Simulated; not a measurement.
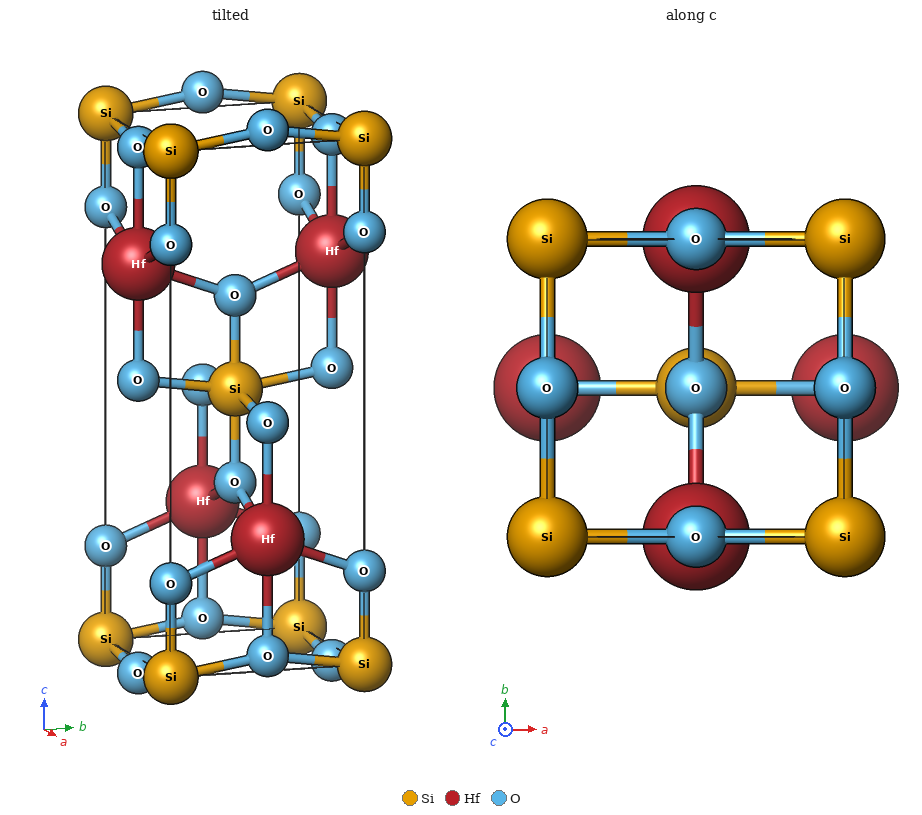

The image is a ball-and-stick drawing of a crystal, viewed slightly off an axis and along the c axis. The outline marks the conventional unit cell.

HfSiO4, space group I-4m2 (No. 119), a = 3.718 Å, b = 3.718 Å, c = 9.761 Å, α = 90.00°, β = 90.00°, γ = 90.00°. It goes back to a structure type filled with these elements by a generator (whether the compound takes this form wasn't checked). Earlier steps of the study may have refined or changed the cell and positions. An electronic-structure calculation with the program was run on it.

This one geometry was computed with an electronic-structure code (DFT, plane waves, PAW) at five levels of theory: HSE06, PBE with spin-orbit coupling, r2SCAN, PBE and PBE0. It was relaxed beforehand with r2SCAN.

Question: Which level gives the highest pressure at this volume, and what does that say about its equilibrium volume?

Answer: Highest: PBE with spin-orbit coupling (5.9 GPa) and PBE (6.1 GPa), which points to the largest equilibrium volume. Lowest, with the smallest volume: HSE06 (-0.4 GPa), r2SCAN (0.0 GPa) and PBE0 (-0.4 GPa). Levels within 0.5 GPa of each other can't be told apart.

Question: How does the band gap change with the level of theory?

Answer: PBE with spin-orbit coupling: a gap of 3.93 eV, indirect, though the smallest direct gap is only 5 meV larger; PBE: a gap of 3.99 eV, indirect, though the smallest direct gap is only 8 meV larger; r2SCAN: a gap of 4.42 eV, indirect, though the smallest direct gap is only 6 meV larger; HSE06: a gap of 5.56 eV, indirect, though the smallest direct gap is only 3 meV larger; PBE0: a gap of 6.33 eV, indirect, though the smallest direct gap is only 3 meV larger.

Question: Collect the results in a table.

Answer:
| level | cutoff (eV) | k-mesh of the run's cell | gap (eV) | pressure (GPa) |
| --- | --- | --- | --- | --- |
| HSE06 | 420 | 6×6×6 | 5.56 | -0.4 |
| PBE with spin-orbit coupling | 420 | 10×10×10 | 3.93 | 5.9 |
| r2SCAN | 500 | 10×10×10 | 4.42 | 0.0 |
| PBE | 420 | 10×10×10 | 3.99 | 6.1 |
| PBE0 | 420 | 6×6×6 | 6.33 | -0.4 |

Gaps are taken on the k-mesh, the band path or extra points of each run.

Run times: 5 timed runs behind this (inputs of 6 atoms) took 9 s to 2.6 min of wall time each (median 51 s), on 4 threads of Arm Neoverse V1. For example: PBE band structure, 9 s; r2SCAN single point, 17 s; PBE0 single point, 2.5 min; HSE06 single point, 2.6 min. Launch command: `dft run input.yaml --threads 4 --pin off --max-ram 6451MiB --backend cpu --events-out ev --progress --plain --runs-dir out`. Each time covers all that its run computed. The hosts were shared with other jobs. The program was a development build.
